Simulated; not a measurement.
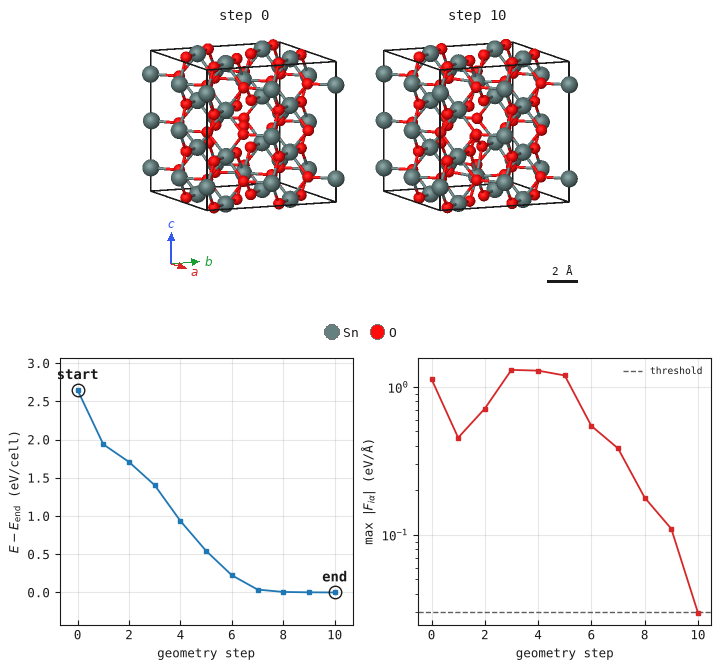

First and last geometry of a relaxation of a defect cell of composition Sn23O49 (cell charge +2), with the history of the run. The picture is a ball-and-stick view of the cell of the calculation (origin shifted), seen slightly off an axis.

Computed with an electronic-structure code, DFT, PBEsol, PAW, plane waves. Settings: plane-wave cutoff 420 eV; k-point mesh 1 × 1 × 1; mesh shifted by (0.25, 0.25, 0.25); collinear spin; atoms relaxed in a fixed cell; force threshold 0.03 eV/Å; at most 80 steps.

### Read the history and describe the run.

It converged. The atom that moves furthest is an O atom (0.72 Å roughly along −c). Largest moves by element: O 0.72 Å, Sn 0.25 Å. The cell stays as it was. Among the contacts that change: O–O 2.095 → 1.349 Å, O–O 2.046 → 1.346 Å, O–Sn 2.050 → 2.417 Å, O–Sn 2.086 → 2.429 Å. New near contacts form, among them: O–O (2.05 → 1.35 Å), O–O (2.10 → 1.35 Å). Bond angles that change, for instance: O–Sn–O 78.5° → 58.4°, Sn–O–Sn 131.1° → 118.5°, O–Sn–O 177.7° → 166.8°. After 10 geometry steps the energy has fallen by 2.648 eV per cell of the calculation. The largest force component goes from 1.1 to 0.03 eV/Å. The program noted that the starting moments weren't kept. The run may lie on a higher electronic state than the lowest, so the end point isn't shown to be the ground-state structure. The run took 24 s on 1 × NVIDIA GB200 with 8 threads of Arm Neoverse-V2, peak memory 2.3 GiB.

| step | E − E(0), meV/atom | largest force component, eV/Å |
| --- | --- | --- |
| 0 | 0.00 | 1.1310 |
| 1 | -9.85 | 0.4539 |
| 2 | -13.06 | 0.7142 |
| 3 | -17.29 | 1.3054 |
| 4 | -23.79 | 1.2902 |
| 5 | -29.22 | 1.1971 |
| 6 | -33.64 | 0.5453 |
| 7 | -36.25 | 0.3844 |
| 8 | -36.68 | 0.1784 |
| 9 | -36.75 | 0.1098 |
| 10 | -36.78 | 0.0297 |

Limits of the set-up: the cell is charged, on a uniform background, and energies carry no finite-size correction.
